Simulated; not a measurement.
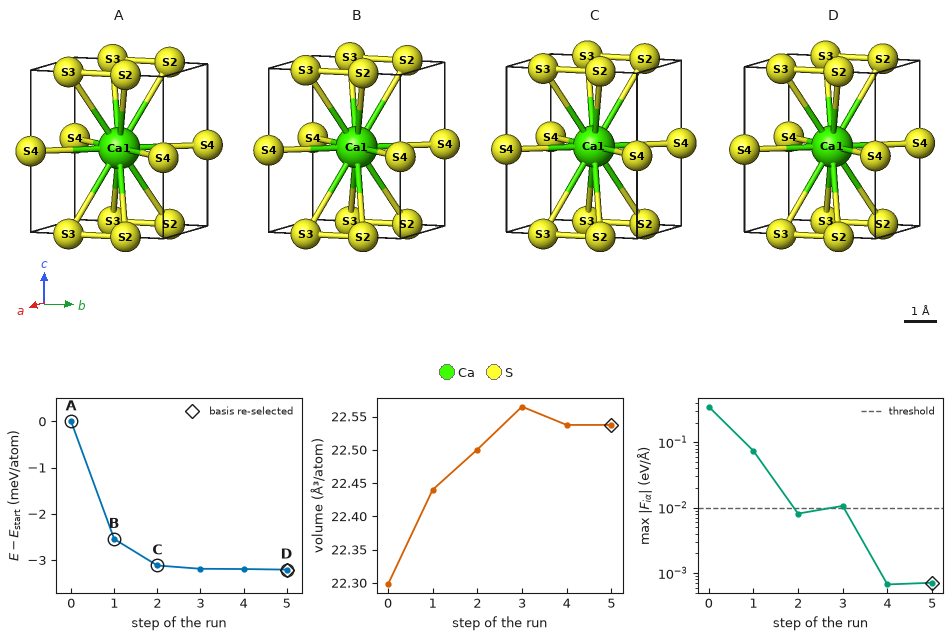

Frames of a relaxation of crystalline CaS3 (a generated structure, set up in Pmmm), marked on the history of the run. The picture is a ball-and-stick view of the cell of the calculation, seen slightly off an axis.

Method: DFT PBE, scalar-relativistic, plane waves, PAW.

Input file:
```yaml
crystal:
  lattice:
    - [3.7011514031, 0.0, 0.0]
    - [0.0, 4.6044838637, 0.0]
    - [0.0, 0.0, 5.2336240369]
  atoms:
    - { symbol: Ca, position: [0.5, 0.5, 0.5] }
    - { symbol: S, position: [0.0, 0.71480942, 0.0] }
    - { symbol: S, position: [0.0, 0.28519058, 0.0] }
    - { symbol: S, position: [0.0, 0.0, 0.5] }
basis:
  ecutwfc: 420
kpoints:
  mp_grid: { grid: [12, 10, 10] }
hamiltonian:
  xc: pbe
scf:
  occupations: { method: gaussian, width: 0.1 }
output:
  forces: true
  stress: true
  eigenvalues: true
relax:
  adjacent_minimum: "off"
  f_tol: 0.01
  max_steps: 80
  cell: { stress_tol: 0.05 }
```

Command:
```bash
dft run input.yaml --threads 1 --pin off --max-ram 2048MiB --backend cpu --events-out ev --progress --plain --runs-dir out
```

Q: What happens along the run?

A: Over 4 accepted moves (5 points after the start) the energy falls by 3.2 meV per atom. Largest force component: 0.35 eV/Å at the start, 0.00071 eV/Å at the end. Pressure: 0.32 GPa at the start and 0.00 GPa at the end. The SCF was repeated once at an unchanged geometry on a basis and grid sized afresh for the cell, which shifted the energy by less than 0.05 meV per atom at most. The largest moves relative to the cell, 0.018 Å, are those of S2 and S3. S2 goes along +b. Ca stays in place. Cell: a 3.701 → 3.716 Å (+0.4 %), b 4.604 → 4.543 Å (−1.3 %), c 5.234 → 5.341 Å (+2.0 %). Volume +1.1 %. Some distances before and after: Ca1–S2 3.354 → 3.401 Å, Ca1–S4 2.954 → 2.934 Å, S2–S3 1.978 → 1.987 Å. The space group stays Pmmm (No. 47). Energy changes below include the shifts from bases selected anew. From step 0 to 1: volume +0.6 %, energy −2.5 meV per atom. From step 1 to 2: volume +0.3 %, energy −0.6 meV per atom. From step 2 to 5: volume +0.2 %, energy −0.1 meV per atom.

| step | E − E(0), meV/atom | largest force component, eV/Å | pressure, GPa | volume, Å³/atom | note |
| --- | --- | --- | --- | --- | --- |
| 0 | 0.00 | 0.3504 | 0.32 | 22.298 |  |
| 1 | -2.54 | 0.0741 | -0.01 | 22.440 |  |
| 2 | -3.11 | 0.0081 | 0.16 | 22.500 |  |
| 3 | -3.19 | 0.0107 | -0.06 | 22.565 |  |
| 4 | -3.19 | 0.0007 | 0.00 | 22.537 |  |
| 5 | -3.20 | 0.0007 | 0.00 | 22.537 | same geometry, new basis |

Cost: the PBE cell relaxation behind this (4 atoms in its input) needed 72 s of wall time on one thread of Intel Xeon 6975P-C (Granite Rapids), with a peak memory of 0.67 GiB. The host was shared with other jobs. The program was a development build.
